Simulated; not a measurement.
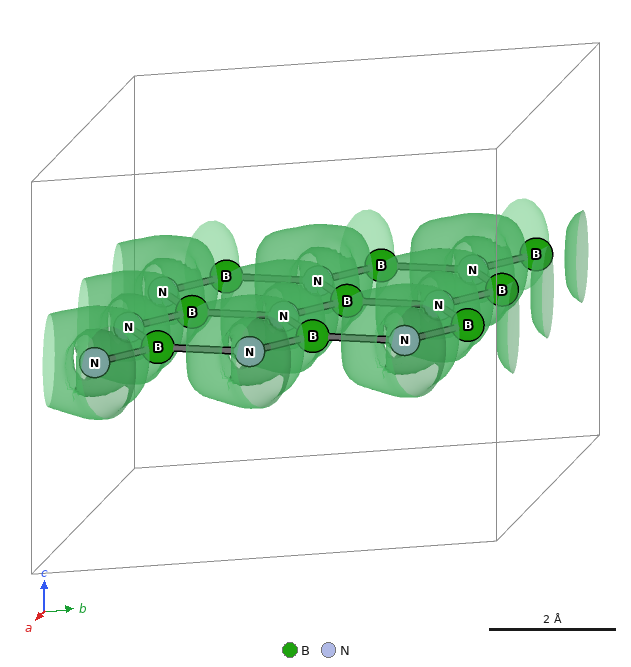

BN (slab). Isosurface of the electron localisation function at 0.75 (green), seen slightly off an axis. Only the valence region is drawn (cores and ρ < 0.01 e/Å³ removed). Sticks mark near contacts.

Computed with DFT LDA, scalar-relativistic, plane waves, PAW.

Core electrons are frozen (PAW), and the valence fields are smoothed inside the atomic spheres.

```cif
data_structure
_symmetry_space_group_name_H-M 'P 1'
_symmetry_Int_Tables_number 1
_cell_length_a 2.5890
_cell_length_b 2.5890
_cell_length_c 28.0000
_cell_angle_alpha 90.000
_cell_angle_beta 90.000
_cell_angle_gamma 120.000
_cell_volume 162.54
loop_
_atom_site_label
_atom_site_type_symbol
_atom_site_fract_x
_atom_site_fract_y
_atom_site_fract_z
_atom_site_occupancy
B1 B 0.33333 0.66667 0.50000 1
N1 N 0.66667 0.33333 0.50000 1
```

Q: Identify the bonds, lone pairs and shells in this picture.

A: The ELF exceeds this value in one region on N in which the atom's valence shell and bonds are merged, counted in one cell of 2 atoms. Counts are for one cell; the picture repeats the cell along the surface. Profiles from the grid: B–N (1.49 Å): the ELF peaks at about 0.95 between the atoms (a polar covalent bond).

Q: Metal or insulator at this level of theory?

A: It is gapped, with a Kohn–Sham gap of 4.3 eV on the k-point mesh, an upper bound to the gap of this method.

Time and hardware: the LDA single point behind this (2 atoms in its input) took 2.8 s of wall time on one thread of Intel Xeon 6975P-C (Granite Rapids), with a peak memory of 0.4 GiB. Launch command: `dft run input.yaml --threads 1 --pin off --max-ram 3072MiB --backend cpu --events-out ev --progress --plain --runs-dir out`. The host was shared, and the program was a development build.
